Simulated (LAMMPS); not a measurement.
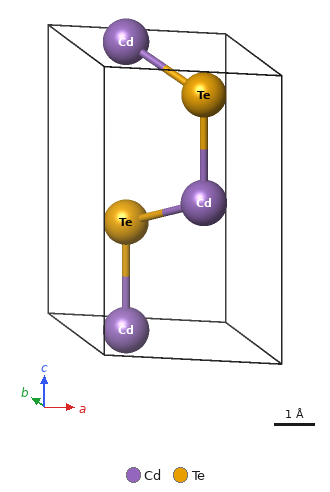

The structure (ball-and-stick view of the cell of the calculation, seen slightly off an axis). Near neighbours in the crystal (not all of them lie inside the picture): Cd has 4 Te at 2.84 Å; Te has 4 Cd at 2.84 Å.

CdTe: single-point calculation

The run: single-point calculation of CdTe (P6₃mc, 4 atoms in the cell). Method and program: classical potential CdTeZnSeHgS0.sw (style sw) (LAMMPS 22 Jul 2025 update 4).

The structure was built on a prototype by a generator. The geometry comes from this level: r2SCAN.

Input file:
```
units metal
boundary p p p
atom_style atomic
read_data data.lmp
pair_style sw
pair_coeff * * CdTeZnSeHgS0.sw Cd Te
thermo_style custom step pe press pxx pyy pzz pyz pxz pxy vol fmax
thermo_modify format float %.8f
dump 1 all custom 1 dump.lmp id type x y z fx fy fz
dump_modify 1 sort id format float %.8f
run 0
```

File data.lmp:
```
crystal

4 atoms
2 atom types

0.0 4.63410838 xlo xhi
0.0 4.01325558 ylo yhi
0.0 7.59631420 zlo zhi
-2.31705419 0.00000000 0.00000000 xy xz yz

Masses

1 112.4140
2 127.6000

Atoms

1 1 0.00000000 2.67550372 0.00201736
2 1 2.31705419 1.33775186 3.80017446
3 2 0.00000000 2.67550372 2.84660046
4 2 2.31705419 1.33775186 6.64475756
```

Machine: 1 thread of Arm Neoverse V2, 24 GiB of memory available, shared host.

Launched with:
```bash
lmp -in in.lmp -log none -nocite
```

Log:
```
using 1 OpenMP thread(s) per MPI task
Reading data file ...
  triclinic box = (0 0 0) to (4.6341084 4.0132556 7.5963142) with tilt (-2.3170542 0 0)
WARNING: Triclinic box skew is large. LAMMPS will run inefficiently. (src/src/domain.cpp:221)
  1 by 1 by 1 MPI processor grid
  reading atoms ...
  4 atoms
  read_data CPU = 0.000 seconds
WARNING: No fixes with time integration, atoms won't move
Neighbor list info ...
  max neighbors/atom: 2000, page size: 100000
  master list distance cutoff = 6.6320004
  ghost atom cutoff = 6.6320004
  binsize = 3.3160002, bins = 3 2 3
  1 neighbor lists, perpetual/occasional/extra = 1 0 0
  (1) pair sw, perpetual
      attributes: full, newton on
      pair build: full/bin/atomonly
      stencil: full/bin/3d
      bin: standard
Setting up Verlet run ...
  Unit style    : metal
  Current step  : 0
  Time step     : 0.001
Per MPI rank memory allocation (min/avg/max) = 3.076 | 3.076 | 3.076 Mbytes
   Step         PotEng         Press           Pxx            Pyy            Pzz            Pyz            Pxz            Pxy           Volume          Fmax
         0  -8.68520269 -15514.38251150 -14885.24931910 -14885.24915646 -16772.64905894 0.00000000 -0.00000000 0.00000000 141.27519799 0.00371203
Loop time of 1.543e-06 on 1 procs for 0 steps with 4 atoms

129.6% CPU use with 1 MPI tasks x 1 OpenMP threads

MPI task timing breakdown:
Section |  min time  |  avg time  |  max time  |%varavg| %total
---------------------------------------------------------------
Pair    | 0          | 0          | 0          |   0.0 |  0.00
Neigh   | 0          | 0          | 0          |   0.0 |  0.00
Comm    | 0          | 0          | 0          |   0.0 |  0.00
Output  | 0          | 0          | 0          |   0.0 |  0.00
Modify  | 0          | 0          | 0          |   0.0 |  0.00
Other   |            | 1.543e-06  |            |       |100.00

Nlocal:              4 ave           4 max           4 min
Histogram: 1 0 0 0 0 0 0 0 0 0
Nghost:            156 ave         156 max         156 min
Histogram: 1 0 0 0 0 0 0 0 0 0
Neighs:              0 ave           0 max           0 min
Histogram: 1 0 0 0 0 0 0 0 0 0
FullNghs:          128 ave         128 max         128 min
Histogram: 1 0 0 0 0 0 0 0 0 0

Total # of neighbors = 128
Ave neighs/atom = 32
Neighbor list builds = 0
Dangerous builds = 0
```

Key numbers:

```json
{"quantity": "outcome", "value": "converged"}
{"quantity": "space group (tolerance 0.01 Å)", "value": "P6₃mc (186)"}
{"quantity": "potential energy", "value": "−8.6852 eV"}
{"quantity": "pressure", "value": "−1.55 GPa"}
{"quantity": "largest force (length of the vector)", "value": "0.004 eV/Å"}
{"quantity": "peak memory", "value": "0.029 GiB"}
```

Run time: the LAMMPS run behind this (4 atoms in its input) took 0.14 s (wall time) on one thread of Arm Neoverse V2. The machine was shared with other jobs, which can slow a run.
